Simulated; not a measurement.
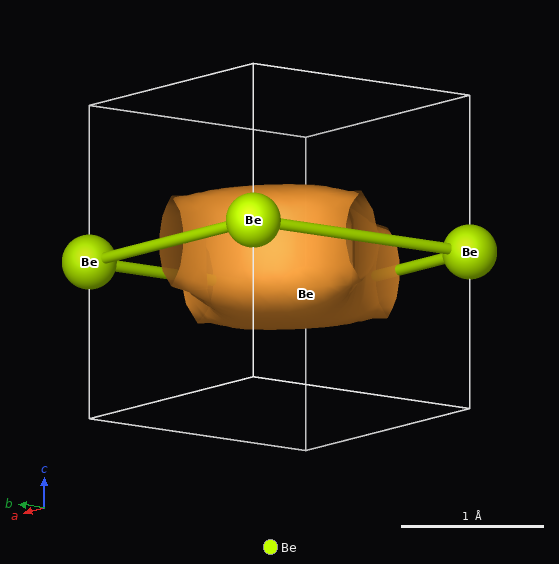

Be. Isosurface of the electron localisation function at 0.7 (orange), seen at an oblique angle. Core shells and regions of very low density are left out. Sticks mark near contacts.

Space group P4/mmm; a generated structure, not necessarily the stable one.

Level of theory: Kohn-Sham DFT of a periodic cell, RPBE with D3(BJ), built-in PAW.

```cif
data_structure
_symmetry_space_group_name_H-M 'P 1'
_symmetry_Int_Tables_number 1
_cell_length_a 1.9189
_cell_length_b 1.9189
_cell_length_c 2.2567
_cell_angle_alpha 90.000
_cell_angle_beta 90.000
_cell_angle_gamma 90.000
_cell_volume 8.31
loop_
_atom_site_label
_atom_site_type_symbol
_atom_site_fract_x
_atom_site_fract_y
_atom_site_fract_z
_atom_site_occupancy
Be1 Be 0.00000 0.00000 0.50000 1
```

### Describe the localisation domains.

The ELF exceeds this value in sheets that run through the cell in two directions, counted in one cell of 1 atoms. Any copies at cell faces, edges or corners count once. There are no localised bonds or lone pairs at this value. Along the contacts the grid gives the following. Be–Be (1.92 Å): the ELF peaks at about 0.75 between the atoms.

### Metal or insulator at this level of theory?

It has no gap at the Fermi level at this level of theory.

Time and hardware: the RPBE+D3(BJ) cell relaxation behind this needed 3.3 s on 2 threads of Arm Neoverse V2, with a peak memory of 0.26 GiB. Command: `dft run input.yaml --threads 2 --pin off --max-ram 5632MiB --backend cpu --events-out ev --progress --plain --runs-dir out`. The host was shared with other jobs. The program was a development build.
